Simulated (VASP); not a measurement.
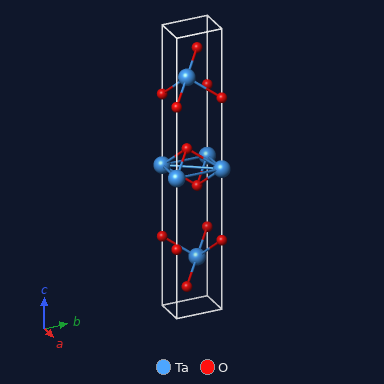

System: TaO₂, space group R-3m (No. 166) (cell built by us, not taken from a database). The picture shows the conventional cell.

The given structure:
```xyz
3
Lattice="1.5180 0.8764 4.6785 -1.5180 0.8764 4.6785 0.0000 -1.7529 4.6785" Properties=species:S:1:pos:R:3 pbc="T T T"
Ta    0.0000    0.0000    7.0177
O     0.0000    0.0000   10.5812
O     0.0000    0.0000    3.4543
```

How it was computed, with VASP 6.6.1: plane-wave DFT, no spin polarisation; energies at scaled volumes of the given cell, shape and fractions fixed, counted from the fit's minimum, third-order Birch-Murnaghan fit. Level: PBE.

```tsv
setting	value
k mesh	10×10×10
occupations	Fermi–Dirac
smearing width	0.05 eV
potentials	VASP PAW PBE potentials, recommended
wave cutoff	520 eV
```

Predict the energy against volume. The volume takes the values 11.70, 11.95, 12.20, 12.45, 12.70, 12.95, 13.20 Å³/atom.

A third-order Birch–Murnaghan fit gives V0 = 12.68 Å³/atom, B0 = 225 GPa and B′ = 4.4. The energy is 60.90 meV/atom at volume 11.70 Å³/atom and 13.93 meV/atom at 13.20 Å³/atom; the lowest computed point is at volume 12.70 Å³/atom (0.03 meV/atom), in a single well.

| volume (Å³/atom) | energy (meV/atom) |
| --- | --- |
| 11.70 | 60.90 |
| 11.95 | 32.49 |
| 12.20 | 13.50 |
| 12.45 | 2.96 |
| 12.70 | 0.03 |
| 12.95 | 3.91 |
| 13.20 | 13.93 |

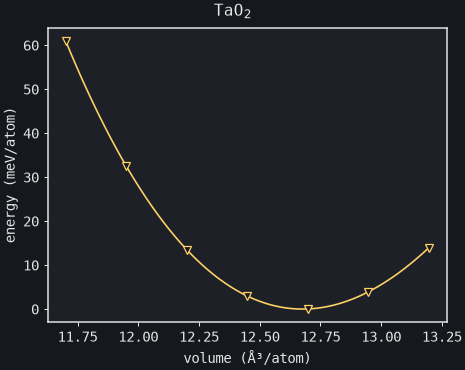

Note: the atomic fractions, and in a volume scan the shape, are frozen while scaling, which makes layered, chain and framework solids too stiff.

Wall-clock times with 3 atoms in the input: PBE single point, 2.1 min; PBE equation of state (7 runs), 87 s to 16 min each. They ran on one MPI rank of Intel Xeon Platinum 8375C (Ice Lake). Launch command: `mpirun -np 1 vasp_std > vasp.out`. The times give a sense of scale, and aren't a controlled comparison. The hosts were shared with other jobs, which can slow a run.
